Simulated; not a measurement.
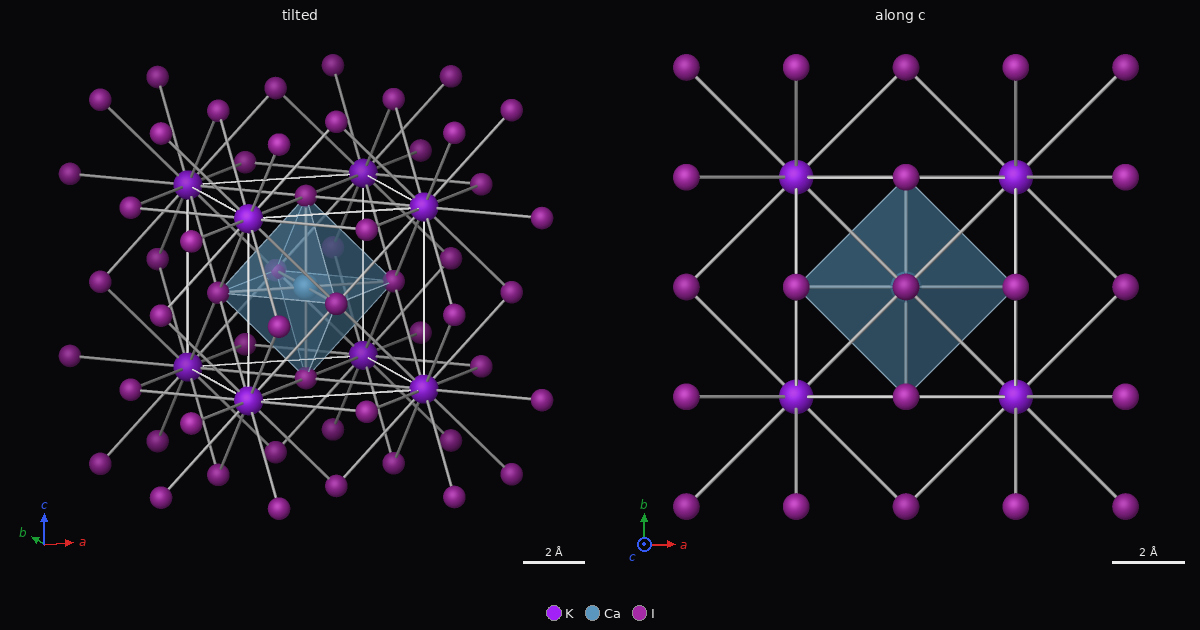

Crystal structure, polyhedral style, seen slightly off an axis and along the c axis. Lines trace the edges of the conventional unit cell. Some atoms of the next cells are drawn as well.

KCaI₃, space group Pm-3m (No. 221), a = 6.17 Å, b = 6.17 Å, c = 6.17 Å, α = 90.00°, β = 90.00°, γ = 90.00°.

Setup: DFT, r2SCAN, plane waves, PAW; plane waves up to 500 eV, the zone sampled with 4×4×4 points, no spin polarisation.

Metal or not?

Answer. An insulator at this level, with a gap of 3.89 eV, indirect; the smallest direct gap is 4.23 eV.

What is the pressure at this volume?

Answer. The computed pressure is -0.2 GPa (stretched: it would shrink).

Origin of the cell: a structure type filled with these elements by a generator (whether the compound takes this form wasn't checked). The cell was then strained or its atoms displaced on purpose. An electronic-structure calculation with the program was run on it.

Cost: the r2SCAN single point behind this (5 atoms in its input) took 5.8 s of wall time on 2 threads of Intel Xeon Platinum 8488C (Sapphire Rapids). The host was shared with other jobs. The program was a development build.
